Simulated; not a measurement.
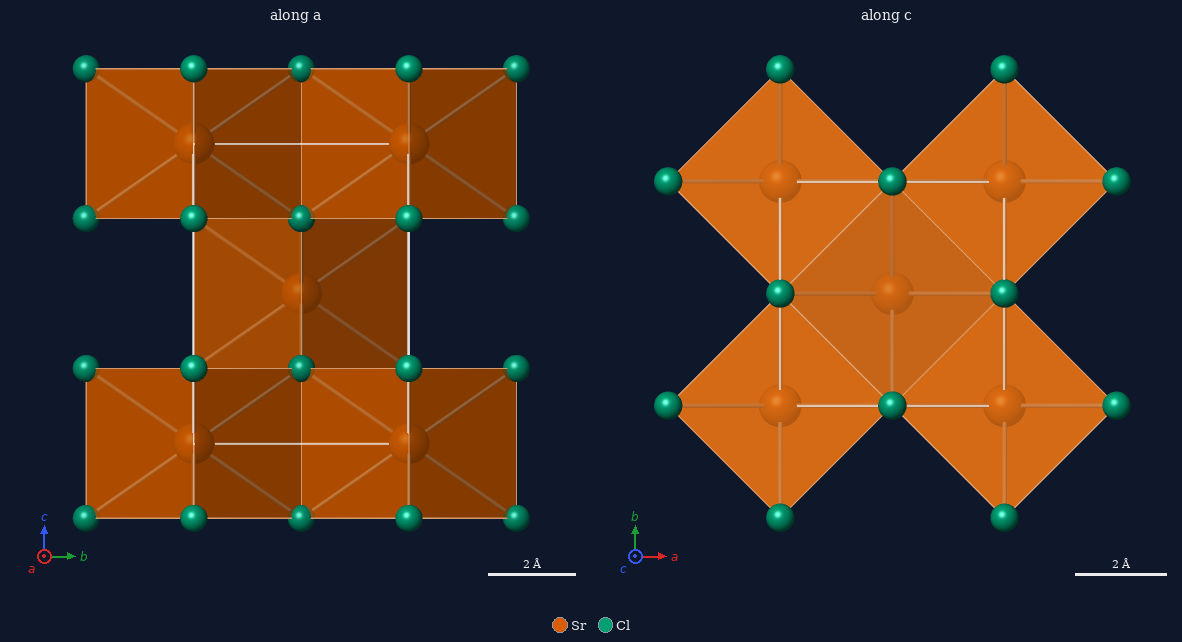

Crystal structure, polyhedral style, seen along the a axis and along the c axis. Thin lines show the conventional unit cell, with boundary atoms drawn in all their periodic places. Some atoms of the next cells are drawn as well.

SrCl$_{2}$, space group I4/mmm (No. 139), a = 4.95 Å, b = 4.95 Å, c = 6.89 Å, α = 90.00°, β = 90.00°, γ = 90.00°.

Method used: DFT, PBE, plane waves, PAW. It ran with an energy cutoff of 420 eV, k-points about 0.26 Å⁻¹ apart, Fermi-Dirac smearing of 0.02 eV, no spin polarisation.

Q: What is the electronic character?

A: An insulator at this level, with a gap of 5.30 eV, indirect; the smallest direct gap is 5.44 eV.

Q: Which way would the volume go on relaxing?

A: The computed pressure is 1.2 GPa (compressed: it would expand). The stress isn't hydrostatic: its largest component is 1.8 GPa in size.

Its origin is a structure type filled with these elements by a generator (whether the compound takes this form wasn't checked). The cell was then strained or its atoms displaced on purpose. It was run through an electronic-structure code as a DFT input.

Timing: the PBE single point behind this (3 atoms in its input) took 1 s of wall time on 4 threads (processor not recorded). The program was a development build.
